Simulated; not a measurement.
Structure (in its standard cell), the input geometry of an electronic-structure calculation (not necessarily at equilibrium); the starting structure was generated, so it need not be a known form of this composition:

```
CELL_PARAMETERS angstrom
5.87076 0.00000 0.00000
0.00000 5.87076 0.00000
0.00000 0.00000 5.87076
ATOMIC_POSITIONS crystal
Pd 0.75000 0.75000 0.75000
Pd 0.00000 0.50000 0.00000
Pd 0.75000 0.25000 0.25000
Pd 0.00000 0.00000 0.50000
Pd 0.25000 0.75000 0.25000
Pd 0.50000 0.50000 0.50000
Pd 0.25000 0.25000 0.75000
Pd 0.50000 0.00000 0.00000
```

**Predict the [001] zone-axis pattern (200 kV, kinematic, B = 0.8 Å²).**

The spots form a square net with both shortest vectors at d = 2.08 Å, 90.0° apart. They are 2 -2 0 and 2 2 0. The pattern has symmetry 4mm. The lattice centring (F) removes all reflections that break h + k = 2n, h + l = 2n; a glide plane extinguishes reflections such as 2 -4 0, 2 4 0, 4 -2 0; a screw axis and a glide plane both extinguish reflections such as 0 2 0, 2 0 0, 0 6 0.

Strongest reflections with d > 0.80 Å, one of each family (|F|² from tabulated Gaussian fits of the electron scattering factors, times a small damping for the curvature of the Ewald sphere):

```tsv
hkl	d (Å)	I (strongest = 100)
2 2 0	2.076	100
4 0 0	1.468	49
4 4 0	1.038	18
6 2 0	0.928	12
```

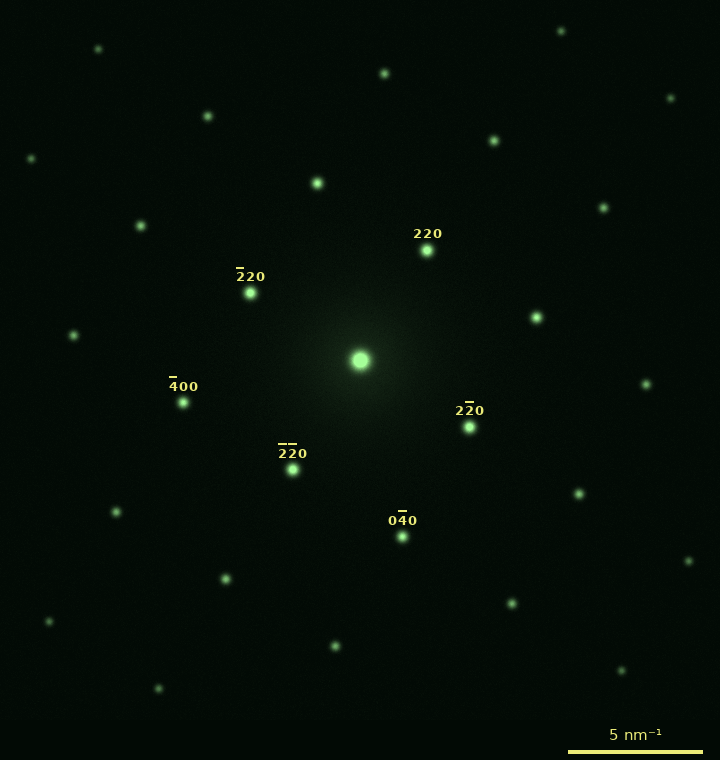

Calculated pattern, seen from the source side with [001] pointing towards the source.

The calculation behind this (2 atoms in its input) took 7.9 s (wall time) on 2 threads (processor not recorded). The program was a development build.
